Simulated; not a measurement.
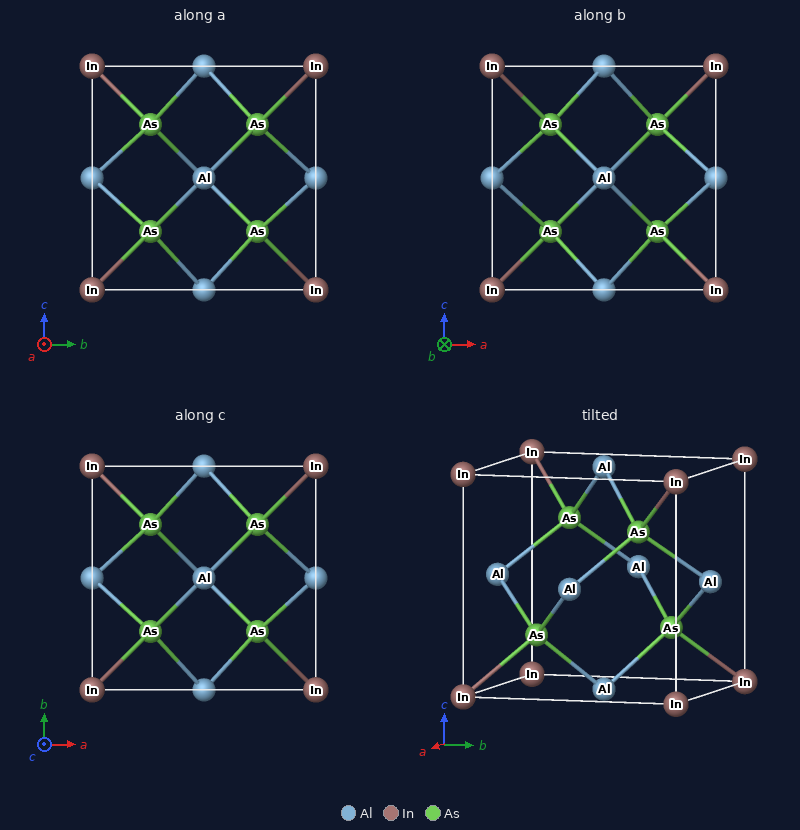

Shown here is a ball-and-stick view of the crystal, taken along the a axis, along the b axis, along the c axis and slightly off an axis. Lines trace the edges of the conventional unit cell.

Lattice parameters: a = 5.777 Å, b = 5.777 Å, c = 5.777 Å, α = 90.00°, β = 90.00°, γ = 90.00°.

Question: From the views, write a table of Wyckoff sites, with free fractional coordinates to two decimals.

Answer: Space group P-43m (No. 215).
```
atom  site     x     y     z
  Al    3c  0.00  0.50  0.50
  In    1a  0.00  0.00  0.00
  As    4e  0.26  0.74  0.26
```

The starting point was a structure type filled with these elements by a generator (whether the compound takes this form wasn't checked). The cell was then strained or its atoms displaced on purpose. The atoms were relaxed in a fixed cell with the program, DFT PBE, scalar-relativistic, plane waves, PAW.

The PBE relaxation behind this (8 atoms in its input) needed 11 s of wall time on 4 threads of Intel Xeon Platinum 8375C (Ice Lake), with a peak memory of 0.66 GiB. The host was shared, and the program was a development build.
